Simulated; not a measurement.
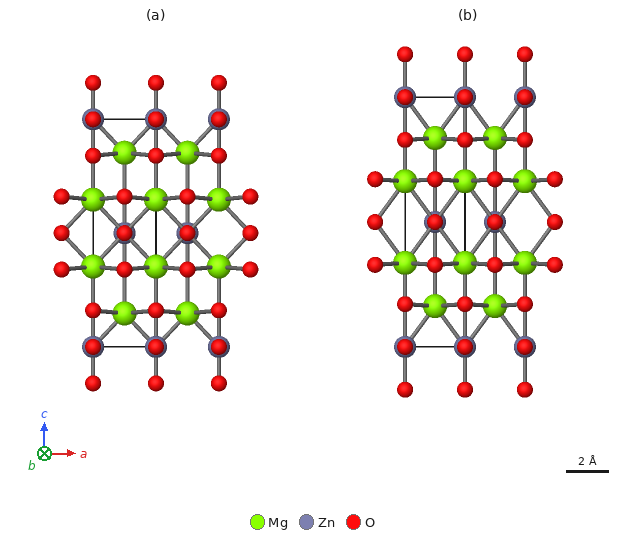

The structure of solid Mg2ZnO3 (built on the Sr2PdO3-71 type type) before (left) and after (right) a relaxation, at one scale.

Style: ball-and-stick. Shown: the conventional cell (2 times the calculation's cell), repeated 2 × 1 × 1 with one cell outlined, along the b axis. Lengths and directions refer to the drawn axes.

Computed with DFT, PBEsol, plane waves, PAW.

Input
```yaml
crystal:
  lattice:
    - [-1.53276902, 1.73432573, 5.54669088]
    - [1.53276902, -1.73432573, 5.54669088]
    - [1.53276902, 1.73432573, -5.54669088]
  atoms:
    - { symbol: Mg, position: [0.64700792, 0.64700792, 0.0] }
    - { symbol: Mg, position: [0.35299208, 0.35299208, 0.0] }
    - { symbol: Zn, position: [0.0, 0.0, 0.0] }
    - { symbol: O, position: [0.8398311, 0.8398311, 0.0] }
    - { symbol: O, position: [0.16016889, 0.16016889, 0.0] }
    - { symbol: O, position: [0.5, 0.0, 0.5] }
kpoints:
  mp_grid: { grid: [10, 10, 10] }
hamiltonian:
  xc: pbesol
scf:
  occupations: { method: fermi_dirac, width: 0.03 }
relax:
  f_tol: 0.01
  cell: {}
  max_steps: 120
```

Run as
```bash
dft run input.yaml --threads 2 --pin off --max-ram 2211MiB --backend cpu --events-out ev --progress --plain --runs-dir out
```

Question: Summarise the run.

Answer: The largest moves relative to the cell, 0.20 Å, are those of Mg1 and Mg2. Mg1 goes along +c. By element the largest moves are Mg 0.20 Å, O 0.14 Å. Zn stays in place. The drawn cell changes as follows: a 3.066 → 2.919 Å (−4.8 %), b 3.469 → 3.550 Å (+2.4 %), c 11.093 → 12.171 Å (+9.7 %); the volume changes by +6.9 %. Some distances before and after: Zn3–O4 1.777 → 2.085 Å, Mg1–O6 2.238 → 2.468 Å, Mg1–O4 2.139 → 2.010 Å, Zn3–O6 1.734 → 1.775 Å. Bond angles that change, for instance: Mg1–O6–Mg1 86.4° → 72.5°, Mg1–O6–Mg2 93.6° → 107.5°, Mg1–O5–Mg1 96.8° → 101.0°. The space group stays Immm (No. 71). After 12 accepted moves (15 points after the start) the energy has fallen by 1.627 eV per cell of the calculation. The largest force component goes from 4.6 to 0.0013 eV/Å. The pressure goes from 25.15 to 0.01 GPa. At 3 points the geometry stayed and the basis and grid were re-selected for the new cell (energy shift of 41.9 meV per cell of the calculation at most each time). Cost: 100 s on 2 threads of Arm Neoverse V2, on a shared host, peak memory 0.53 GiB.
